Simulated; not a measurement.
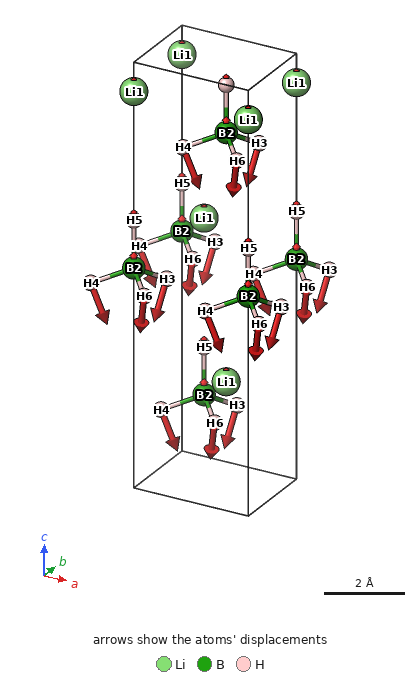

Lattice vibrations of solid LiBH4 (a generated structure), space group R3m (No. 160), at the zone centre. The optical levels lie at 270i, 180i (×2), 276, 383 (×2), 1028 (×2), 1225, 1258 (×2), 2356, 2420 (×2), 2428 cm⁻¹. One mode is drawn. The red arrows give the relative displacements of the atoms. Style: ball-and-stick. Shown: the conventional cell (3 times the calculation's cell), slightly off an axis. Lengths and directions refer to the drawn axes. Only the shorter bonds are drawn.

Computed with DFT PBE, scalar-relativistic, plane waves, PAW. Set-up: plane-wave cutoff 420 eV; k-point mesh 6 × 6 × 6; occupations fixed; no spin polarisation.

Frequencies are those without the non-analytic (LO–TO) term.

To which level does it belong?

Answer. The level at 1225 cm⁻¹. This is the A₁ mode, optical level 6 of 10, counted from below (2 lower levels are imaginary, so the structure is unstable), infrared- and Raman-active by symmetry. The kinetic energy is shared as H 87 %, B 12 %, Li 1 %. Its infrared intensity is 1.5 (D/Å)²/amu.

Timing: the PBE phonon run behind this took 44 s on 4 threads of Arm Neoverse V2, with a peak memory of 0.5 GiB. Command: `dft run input.yaml --threads 4 --pin off --max-ram 8192MiB --backend cpu --events-out ev --progress --plain --runs-dir out`. The host was shared, so the time is rough. The program was a development build.
